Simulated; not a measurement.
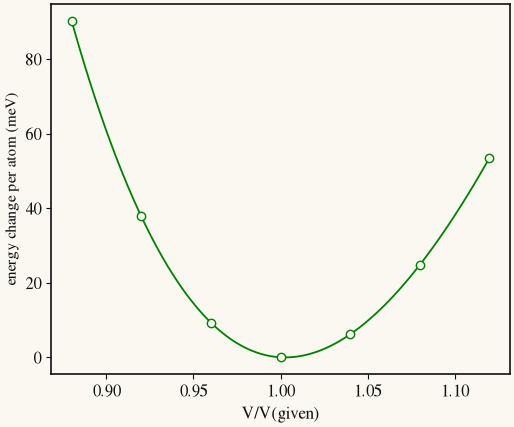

The plot gives the computed energy change per atom against V/V(given).

Computed with an electronic-structure code: plane-wave DFT, scalar-relativistic PAW made under PBE with cores redone for the functional, no dispersion; the given relaxed cell is scaled uniformly, energy at zero smearing counts from the unscaled cell, pressure at the given Fermi-Dirac smearing is positive in compression. Level: RPBE, no spin polarisation.

### For which of these solids was it computed?
A. Mo, Fm-3m (No. 225), 16.3 Å³/atom
B. Sb, P6_3/mmc (No. 194), 28.0 Å³/atom
C. Lu, P6/mmm (No. 191), 30.5 Å³/atom

B, Sb: energy change per atom from 0.00 meV to 90.25 meV, V0 28.11 Å³/atom, B0 54.4 GPa. The others give: Lu, energy change per atom from 0.00 meV to 64.07 meV, V0 30.42 Å³/atom, B0 41 GPa; Mo, energy change per atom from 0 meV to 208 meV, V0 16.27 Å³/atom, B0 230 GPa.

Run times: 21 timed runs behind this (RPBE equation of state) took 0.88 to 15 s of wall time each (median 2 s), on 2 threads of Arm Neoverse V1 or Arm Neoverse V2 (where recorded). Some hosts were shared, and the program was a development build.
